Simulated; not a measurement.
```
Mo Te
1.0
     3.52000    0.00000    0.00000
    -1.76000    3.04841    0.00000
     0.00000    0.00000   13.97000
Mo Te
2 4
Direct
  0.33333 0.66667 0.25000
  0.66667 0.33333 0.75000
  0.66667 0.33333 0.37982
  0.66667 0.33333 0.12018
  0.33333 0.66667 0.87982
  0.33333 0.66667 0.62018
```

Space group P6₃/mmc; a generated structure, not necessarily the stable one.

Computed with DFT LDA, spin-orbit coupling, plane waves, PAW.

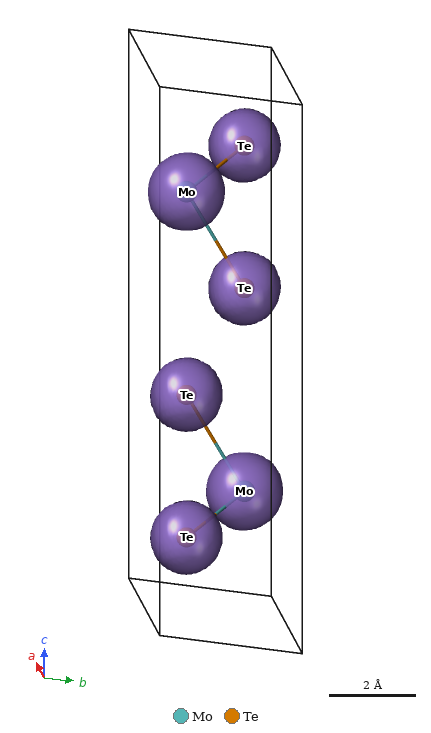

Te$_{2}$Mo. Isosurface of the valence pseudo-density at 1 e/Å³ (purple), seen at an oblique angle. Sticks mark near contacts.

Core electrons are frozen (PAW), and the valence fields are smoothed inside the atomic spheres.

### What does this surface tell about the bonding?

At this value the density breaks into separate islands; it holds about 65 % of the electrons treated as valence (semicore included). It bridges none of the near contacts. It is pinched off along the shortest Te–Mo (2.72 Å) contacts. On the grid the lowest density along these lines, outside the cores, is 0.44 e/Å³ (Te–Mo, 2.72 Å).

### Metal or insulator at this level of theory?

It is gapped, with a Kohn–Sham gap of 0.71 eV on the k-point mesh, an upper bound to the gap of this method.

Run time: the LDA single point with spin-orbit coupling behind this (6 atoms in its input) needed 68 s on 4 threads of Intel Xeon Platinum 8375C (Ice Lake), with a peak memory of 2 GiB. The command was `dft run input.yaml --threads 4 --pin off --max-ram 12288MiB --backend cpu --events-out ev --progress --plain --runs-dir out`. The host was shared, and the program was a development build.
